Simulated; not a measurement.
# Run report: CoO, geometry relaxation (part 1 of 2)

- system: CoO (F-43m, 2 atoms in the cell)
- method: DFT PBEsol, scalar-relativistic, plane waves, PAW, spin-polarised

The structure was built on a prototype by a generator; it need not be a known phase. Figures and captions count atoms from 1; the log counts them from 0 in places.

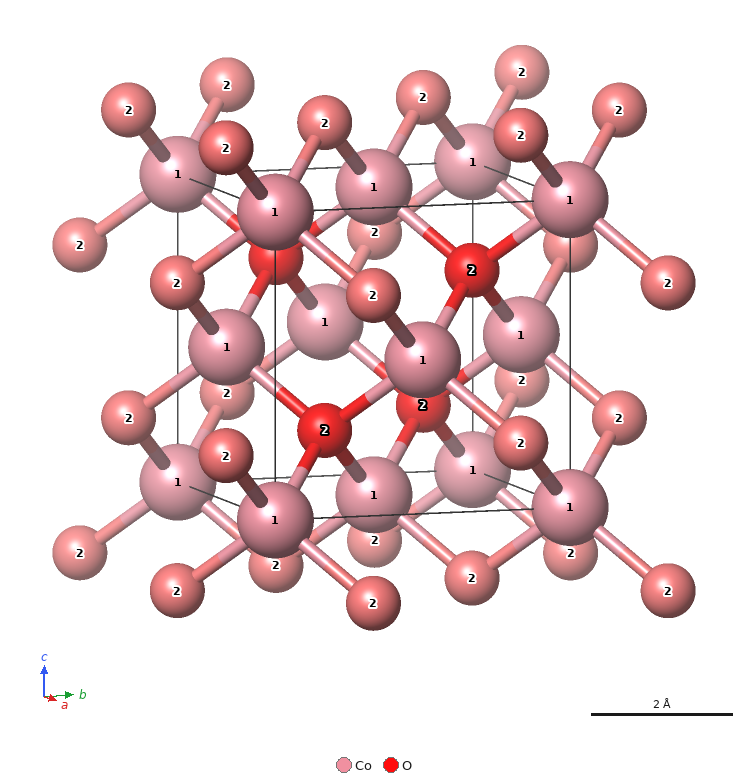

**Figure 1.** The input geometry (ball-and-stick view of the cell 4 times as large as that of the calculation, set on its symmetry axes, seen slightly off an axis; neighbours outside the cell are drawn fainter; atoms are numbered from 1 in the order of the input). Near neighbours in the crystal (not all of them lie inside the picture): Co has 4 O at 1.91 Å; O has 4 Co at 1.91 Å.

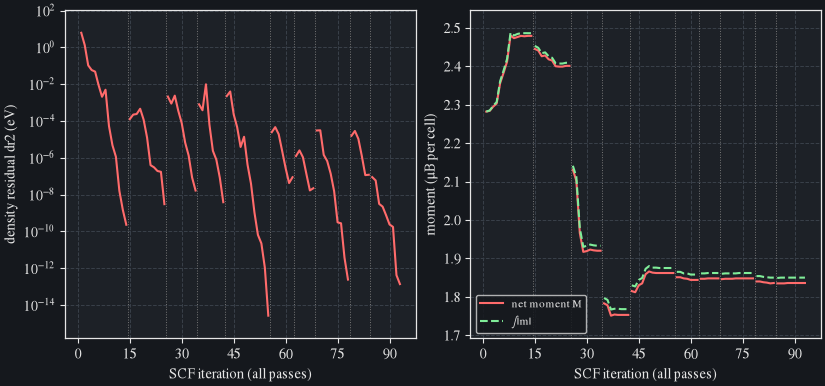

**Figure 2.** Convergence of the self-consistent field: density residual dr2 and magnetic moment against the SCF iteration. The dotted lines part the SCF passes of the relaxation: geometry steps, rejected trials and re-solves on a re-selected basis. The 10 passes take 6 to 14 iterations each, 93 in all. The net moment goes from 2.3 to 1.8 μB per cell.

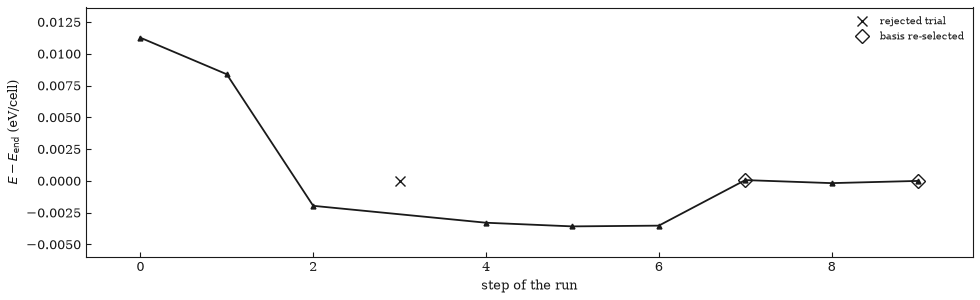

**Figure 3.** Progress of the relaxation, step by step (the first geometry is step 0 here and step 1 in the log).

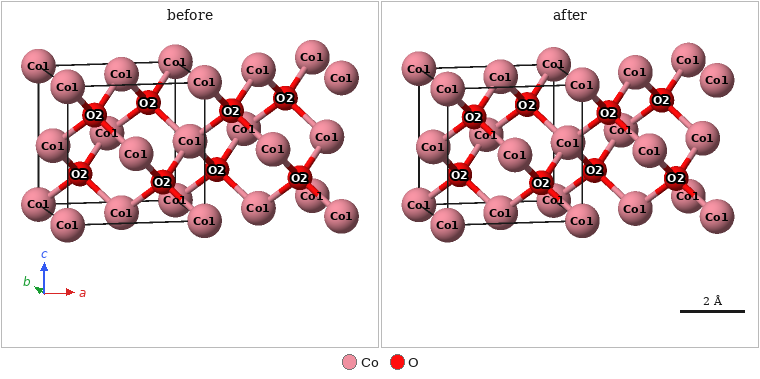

**Figure 4.** Before (left) and after (right) the relaxation, at one scale (ball-and-stick view of the cell 4 times as large as that of the calculation, set on its symmetry axes, repeated 2 × 1 × 1, seen slightly off an axis). The atoms keep their places relative to the cell (all moves are under 0.005 Å). The drawn cell changes as follows: a = b = c 4.421 → 4.349 Å (−1.6 %); the volume changes by −4.8 %. Among the contacts that change: Co1–O2 1.914 → 1.883 Å. The space group stays F-43m (No. 216). Over 7 geometry steps the energy falls by 11.4 meV per cell of the calculation. All forces vanish by symmetry, so only the cell relaxes. Pressure: −2.60 GPa at the start and 0.01 GPa at the end. The line search rejected the trial step at point 3 (counted from 0) and went back. The energy change given includes the shifts at the re-selections in mid-walk, which come without any move. A last SCF at the same geometry on a re-selected plane-wave basis shifts the energy by +0.2 meV per cell of the calculation. (Atoms are counted from 1 in the order of the input.)

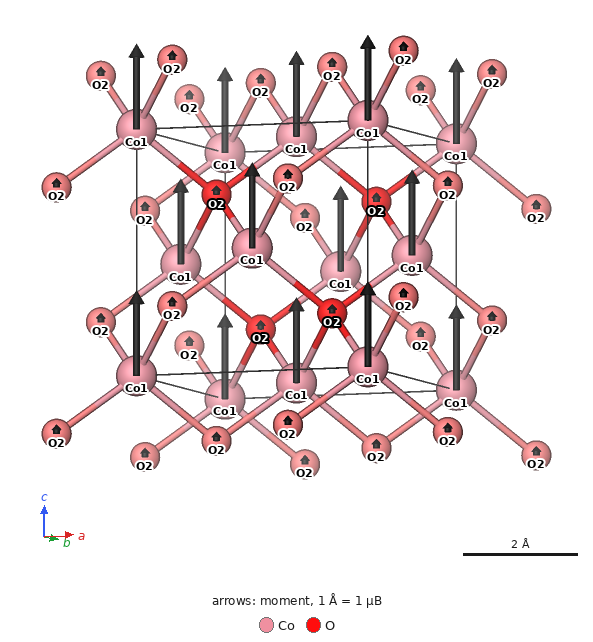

**Figure 5.** Magnetic moments of the sites as black arrows (ball-and-stick view of the cell 4 times as large as that of the calculation, set on its symmetry axes, seen at an oblique angle; neighbours outside the cell are drawn fainter; atoms are numbered from 1 in the order of the input); small moments hardly show. The run is collinear, so the axis drawn is arbitrary. Site moments: Co1 (1.52 μB); O2 (0.17 μB). They are counted near the atoms and needn't add up to the moment of the cell.

The input and output of the run follow.

The input
```yaml
crystal:
  lattice:
    - [0.0, 2.2103298239, 2.2103298239]
    - [2.2103298239, 0.0, 2.2103298239]
    - [2.2103298239, 2.2103298239, 0.0]
  atoms:
    - { symbol: Co, position: [0.0, 0.0, 0.0], spin: 2.2 }
    - { symbol: O, position: [0.25, 0.25, 0.25], spin: 0.29 }
basis:
  ecutwfc: 420
kpoints:
  mp_grid: { grid: [16, 16, 16] }
hamiltonian:
  xc: pbesol
scf:
  occupations: { method: gaussian, width: 0.1 }
output:
  forces: true
  stress: true
  eigenvalues: true
  populations: true
magnetization:
  spin_polarized: true
relax:
  adjacent_minimum: "off"
  f_tol: 0.01
  max_steps: 80
  cell: { stress_tol: 0.05 }
```

Command:
```bash
dft run input.yaml --threads 1 --pin off --max-ram 2560MiB --backend cpu --events-out ev --progress --plain --runs-dir out
```

What the program printed
```
Engine: dft, x86_64-unknown-linux-gnu
Pseudopotentials: kind: paw
Pseudopotential: Co, paw, valence charge 17, recommended cutoff 420 eV (normal), Co.paw
Pseudopotential: O, paw, valence charge 6, recommended cutoff 420 eV (normal), O.paw
Functional definition: PBEsol
  exchange = pbesol_x
  correlation = pbesol_c
Crystal: 2 atoms, lattice volume = 21.597 Å³
Basis set: ecut = 420 eV, 411 PW (Γ), exchange–correlation on 48×48×48 points (8 copies of the dense FFT grid, shifted against one another)
Bands: 17, of which v1, the nominal top of the filled ones, is band 12 counted from 1 (11 counted from 0)
Symmetry: 24 space group operations
Space group: F-43m (ITA 216), of the structure as read, at distance tolerance 2.8e-5 Å
Magnetic group: BNS 216.74 (UNI 1576), of the structure as read, at distance tolerance 2.8e-5 Å
k-points: 145 of 4096 (time reversal used)
Non-local potential: Co, projectors of the file, l = 0: 3, l = 1: 2, l = 2: 3, l = 3: 1
Non-local potential: O, projectors of the file, l = 0: 2, l = 1: 2, l = 2: 1
PAW form: soft (Blöchl's): semilocal exchange-correlation on the pseudo side does not see the compensation charge
PAW frozen core: Co, regenerated for the run's functional, and the local potential with it (the file was generated under x = pbe(κ = 0.804, μ = 0.2195149727645171), c = pbe(β = 0.06672455060314922))
PAW frozen core: O, regenerated for the run's functional, and the local potential with it (the file was generated under x = pbe(κ = 0.804, μ = 0.2195149727645171), c = pbe(β = 0.06672455060314922))
PAW one-centre angular grid: Co, 590 points (default); XC on 64 Gauss nodes
PAW one-centre angular grid: O, 110 points (default); XC on 64 Gauss nodes
Initial density: superposition of atomic densities (chi_scale 0.1, normalization cell, long waves kept (reshape's long-wave potential 0.00 eV rms))
Starting moments: Σ|m| = 2.49 μB on 2 of 2 sites
Initial wavefunctions: pseudopotential atomic-orbital guess
Functional: x = pbesol(κ = 0.804, μ = 0.12345679012345678), c = pbesol(β = 0.046)
SCF iter   1: F=—  HF=-5650.790439 eV  |F-HF|=—  |Δ(HF+E_count)|=         —  Δρ=9.92e-2 (↑9.92e-2 ↓9.51e-2)  dr2=6.15e0  dr2_m=5.94e-2  M=2.282 μB ∫|m|=2.282 μB  β_m=0.30  ethr=3.10e-3  ⟨swp⟩=5.9  Hψ=21929  notcnv=0
Mixer restart at iter 1: flushing history
preconditioner: auto → none  [metal: Δε(μ)=0.019 eV  Ē_g=13.167 eV  σ=0.100 eV  W_gap=0.11  n_scr=8 (ndim 8)  ℏωp=30.9 eV  f_vac=0.000  D(μ)=2.82/eV (n_scr^D=50)  sad-step TF]
SCF iter   2: F=—  HF=-5651.140700 eV  |F-HF|=—  |Δ(HF+E_count)|=   3.50e-1  Δρ=4.52e-2 (↑3.93e-2 ↓4.52e-2)  dr2=1.32e0  dr2_m=3.00e-2  M=2.284 μB ∫|m|=2.285 μB  β_m=0.40  ethr=3.10e-3  ⟨swp⟩=3.2  Hψ=11841  notcnv=0  defer=295
SCF iter   3: F=—  HF=-5651.913030 eV  |F-HF|=—  |Δ(HF+E_count)|=   7.72e-1  Δρ=2.13e-2 (↑1.51e-2 ↓2.13e-2)  dr2=1.05e-1  dr2_m=1.06e-2  M=2.295 μB ∫|m|=2.297 μB  β_m=0.57  ethr=3.10e-3  ⟨swp⟩=2.3  Hψ=9370  notcnv=0  defer=291
SCF iter   4: F=—  HF=-5652.475119 eV  |F-HF|=—  |Δ(HF+E_count)|=         —  Δρ=1.62e-2 (↑9.99e-3 ↓1.62e-2)  dr2=5.82e-2  dr2_m=3.17e-3  M=2.303 μB ∫|m|=2.307 μB  β_m=0.57  ethr=4.57e-4  ⟨swp⟩=2.0  Hψ=10738  notcnv=0  defer=287
Mixer restart at iter 4: flushing history
SCF iter   5: F=—  HF=-5652.554650 eV  |F-HF|=—  |Δ(HF+E_count)|=   7.95e-2  Δρ=1.56e-2 (↑1.56e-2 ↓5.73e-3)  dr2=4.78e-2  dr2_m=9.86e-3  M=2.356 μB ∫|m|=2.361 μB  β_m=0.48  ethr=2.53e-4  ⟨swp⟩=2.0  Hψ=9573  notcnv=0  defer=287
SCF iter   6: F=—  HF=-5652.550685 eV  |F-HF|=—  |Δ(HF+E_count)|=   3.97e-3  Δρ=1.08e-2 (↑5.08e-3 ↓1.08e-2)  dr2=8.80e-3  dr2_m=1.09e-2  M=2.383 μB ∫|m|=2.389 μB  β_m=0.67  ethr=2.08e-4  ⟨swp⟩=2.1  Hψ=9660  notcnv=0  defer=290
SCF iter   7: F=—  HF=-5652.568848 eV  |F-HF|=—  |Δ(HF+E_count)|=   1.82e-2  Δρ=7.06e-3 (↑3.23e-3 ↓7.06e-3)  dr2=2.06e-3  dr2_m=5.00e-3  M=2.412 μB ∫|m|=2.419 μB  β_m=0.87  ethr=3.82e-5  ⟨swp⟩=2.0  Hψ=7810  notcnv=0  defer=290
SCF iter   8: F=—  HF=-5652.573061 eV  |F-HF|=—  |Δ(HF+E_count)|=   4.21e-3  Δρ=6.46e-3 (↑6.46e-3 ↓4.91e-3)  dr2=4.96e-3  dr2_m=4.93e-3  M=2.480 μB ∫|m|=2.487 μB  β_m=0.74  ethr=8.94e-6  ⟨swp⟩=2.1  Hψ=7802  notcnv=0  defer=290
SCF iter   9: F=—  HF=-5652.571992 eV  |F-HF|=—  |Δ(HF+E_count)|=   1.07e-3  Δρ=8.52e-4 (↑8.52e-4 ↓3.45e-4)  dr2=5.31e-5  dr2_m=6.01e-5  M=2.473 μB ∫|m|=2.480 μB  β_m=0.82  ethr=8.94e-6  ⟨swp⟩=2.0  Hψ=6845  notcnv=0  defer=290
SCF iter  10: F=—  HF=-5652.572012 eV  |F-HF|=—  |Δ(HF+E_count)|=   1.98e-5  Δρ=4.24e-4 (↑3.99e-4 ↓4.24e-4)  dr2=4.80e-6  dr2_m=3.22e-5  M=2.476 μB ∫|m|=2.484 μB  β_m=0.91  ethr=2.31e-7  ⟨swp⟩=2.3  Hψ=8180  notcnv=0  defer=290
SCF iter  11: F=—  HF=-5652.572012 eV  |F-HF|=—  |Δ(HF+E_count)|=   4.28e-7  Δρ=5.75e-5 (↑3.46e-5 ↓5.75e-5)  dr2=1.13e-6  dr2_m=7.23e-8  M=2.479 μB ∫|m|=2.486 μB  β_m=0.95  ethr=2.09e-8  ⟨swp⟩=2.0  Hψ=6717  notcnv=0  defer=290
SCF iter  12: F=—  HF=-5652.572012 eV  |F-HF|=—  |Δ(HF+E_count)|=   6.12e-8  Δρ=4.73e-5 (↑4.48e-5 ↓4.73e-5)  dr2=1.59e-8  dr2_m=4.14e-7  M=2.478 μB ∫|m|=2.486 μB  β_m=0.94  ethr=4.91e-9  ⟨swp⟩=2.3  Hψ=6618  notcnv=0  defer=290
SCF iter  13: F=—  HF=-5652.572012 eV  |F-HF|=—  |Δ(HF+E_count)|=   1.82e-8  Δρ=2.05e-6 (↑1.74e-6 ↓2.05e-6)  dr2=1.47e-9  dr2_m=1.30e-10  M=2.479 μB ∫|m|=2.486 μB  β_m=0.97  ethr=6.92e-11  ⟨swp⟩=2.3  Hψ=8281  notcnv=0  defer=290
SCF iter  14: F=-5652.572012 eV  HF=-5652.572012 eV  |F-HF|=2.48e-10  |Δ(HF+E_count)|=  2.15e-10  Δρ=6.22e-7 (↑6.22e-7 ↓6.09e-7)  dr2=2.29e-10  dr2_m=3.10e-12  M=2.479 μB ∫|m|=2.486 μB  ethr=6.39e-12  ⟨swp⟩=4.0  Hψ=16938  notcnv=0
SCF 1 converged in 14 iterations: F = -5652.572012 eV  dr2 = 2.29e-10
  greatest PAW one-centre occupation: 1.003 electrons in one spin orbital (limit 2), on the Co atom at site 0 (counted from 0), in its partial waves of l = 1
relax step   1: F+E_penalty+E_count = -5652.57201237 eV  Δ(F+E_penalty+E_count) = +0.000e0 eV  max|allowed force component| = 7.864e-17 eV/Å  Δτ_max = 0.0000 Å  P = -2.596 GPa  Ω = 21.597 Å³  (14 SCF iters, dr2 threshold 1.00e-7 eV, accepted)
Crystal: 2 atoms, lattice volume = 21.447 Å³
Initial density: handed on by an earlier stage of this run
Starting moments: Σ|m| = 2.49 μB on 2 of 2 sites; this step starts from the density that it was given
Initial wavefunctions: those handed on with the density
iter 1 solved again at ethr=3.93e-7 eV; its pass at ethr=3.10e-3 eV (dr2=9.05e-5 eV) is discarded
SCF iter   1: F=—  HF=-5652.574512 eV  |F-HF|=—  |Δ(HF+E_count)|=         —  Δρ=3.06e-3 (↑3.06e-3 ↓2.12e-3)  dr2=1.25e-4  dr2_m=1.29e-3  M=2.445 μB ∫|m|=2.453 μB  β_m=0.65  ethr=3.93e-7  ⟨swp⟩=2.0  Hψ=27601  notcnv=0
preconditioner: auto → none  [metal: Δε(μ)=0.000 eV  Ē_g=13.648 eV  σ=0.100 eV  W_gap=0.00  n_scr=0 (ndim 8)  ℏωp=31.1 eV  f_vac=0.020  D(μ)=3.16/eV (n_scr^D=58)]
SCF iter   2: F=—  HF=-5652.574576 eV  |F-HF|=—  |Δ(HF+E_count)|=   6.38e-5  Δρ=1.95e-3 (↑7.71e-4 ↓1.95e-3)  dr2=2.21e-4  dr2_m=3.47e-4  M=2.441 μB ∫|m|=2.448 μB  β_m=0.65  ethr=3.93e-7  ⟨swp⟩=2.0  Hψ=8301  notcnv=0
SCF iter   3: F=—  HF=-5652.574939 eV  |F-HF|=—  |Δ(HF+E_count)|=         —  Δρ=2.55e-3 (↑2.55e-3 ↓1.12e-3)  dr2=2.38e-4  dr2_m=6.38e-4  M=2.426 μB ∫|m|=2.434 μB  β_m=0.65  ethr=3.93e-7  ⟨swp⟩=2.0  Hψ=8320  notcnv=0
Mixer restart at iter 3: flushing history
SCF iter   4: F=—  HF=-5652.574880 eV  |F-HF|=—  |Δ(HF+E_count)|=   5.90e-5  Δρ=1.43e-3 (↑5.64e-4 ↓1.43e-3)  dr2=4.60e-4  dr2_m=4.41e-5  M=2.428 μB ∫|m|=2.436 μB  β_m=0.62  ethr=3.93e-7  ⟨swp⟩=2.0  Hψ=8319  notcnv=0
SCF iter   5: F=—  HF=-5652.574927 eV  |F-HF|=—  |Δ(HF+E_count)|=   4.74e-5  Δρ=1.79e-3 (↑1.79e-3 ↓7.94e-4)  dr2=1.18e-4  dr2_m=3.16e-4  M=2.418 μB ∫|m|=2.426 μB  β_m=0.23  ethr=3.93e-7  ⟨swp⟩=2.0  Hψ=8319  notcnv=0
SCF iter   6: F=—  HF=-5652.574865 eV  |F-HF|=—  |Δ(HF+E_count)|=   6.23e-5  Δρ=7.53e-4 (↑5.08e-4 ↓7.53e-4)  dr2=1.24e-5  dr2_m=7.70e-5  M=2.415 μB ∫|m|=2.422 μB  β_m=0.43  ethr=3.93e-7  ⟨swp⟩=2.0  Hψ=8282  notcnv=0
SCF iter   7: F=—  HF=-5652.574888 eV  |F-HF|=—  |Δ(HF+E_count)|=   2.29e-5  Δρ=5.76e-5 (↑3.95e-5 ↓5.76e-5)  dr2=3.96e-7  dr2_m=2.79e-7  M=2.400 μB ∫|m|=2.408 μB  β_m=0.54  ethr=5.39e-8  ⟨swp⟩=2.0  Hψ=7721  notcnv=0
SCF iter   8: F=—  HF=-5652.574888 eV  |F-HF|=—  |Δ(HF+E_count)|=   4.74e-7  Δρ=2.30e-5 (↑1.86e-5 ↓2.30e-5)  dr2=3.02e-7  dr2_m=1.70e-8  M=2.399 μB ∫|m|=2.407 μB  β_m=0.62  ethr=1.72e-9  ⟨swp⟩=2.1  Hψ=7544  notcnv=0
SCF iter   9: F=—  HF=-5652.574889 eV  |F-HF|=—  |Δ(HF+E_count)|=   1.35e-6  Δρ=3.84e-5 (↑1.04e-5 ↓3.84e-5)  dr2=1.91e-7  dr2_m=1.00e-7  M=2.399 μB ∫|m|=2.407 μB  β_m=0.81  ethr=1.31e-9  ⟨swp⟩=2.2  Hψ=6416  notcnv=0
iter 10 did not close the SCF: its close was put off for a magnetic moment that had not settled (scf_convergence_deferred on its scf_iter line)
SCF iter  10: F=-5652.574890 eV  HF=-5652.574890 eV  |F-HF|=1.46e-7  |Δ(HF+E_count)|=   8.99e-7  Δρ=3.33e-5 (↑6.28e-6 ↓3.33e-5)  dr2=1.72e-7  dr2_m=6.29e-8  M=2.401 μB ∫|m|=2.409 μB  β_m=0.90  ethr=8.30e-10  ⟨swp⟩=2.0  Hψ=16952  notcnv=0
SCF iter  11: F=-5652.574890 eV  HF=-5652.574890 eV  |F-HF|=2.45e-9  |Δ(HF+E_count)|=   1.97e-8  Δρ=4.74e-6 (↑2.20e-6 ↓4.74e-6)  dr2=3.02e-9  dr2_m=1.91e-9  M=2.401 μB ∫|m|=2.409 μB  ethr=7.48e-10  ⟨swp⟩=2.1  Hψ=14729  notcnv=0
SCF 2 converged in 11 iterations: F = -5652.574890 eV  dr2 = 3.02e-9
[... from here on the iterations of each SCF are left out, up to the last one ...]
relax step   2: F+E_penalty+E_count = -5652.57489030 eV  Δ(F+E_penalty+E_count) = -2.878e-3 eV  max|allowed force component| = 9.021e-17 eV/Å  Δτ_max = 0.0000 Å  P = -2.126 GPa  Ω = 21.447 Å³  energy of the carried Pulay correction = +6.779e-4 eV  (11 SCF iters, dr2 threshold 2.00e-7 eV, accepted)
```

A run of the PBEsol cell relaxation behind this (2 atoms in its input) needed 3.4 min of wall time on one thread of Intel Xeon Platinum 8488C (Sapphire Rapids), with a peak memory of 0.46 GiB. The host was shared with other jobs. The program was a development build.
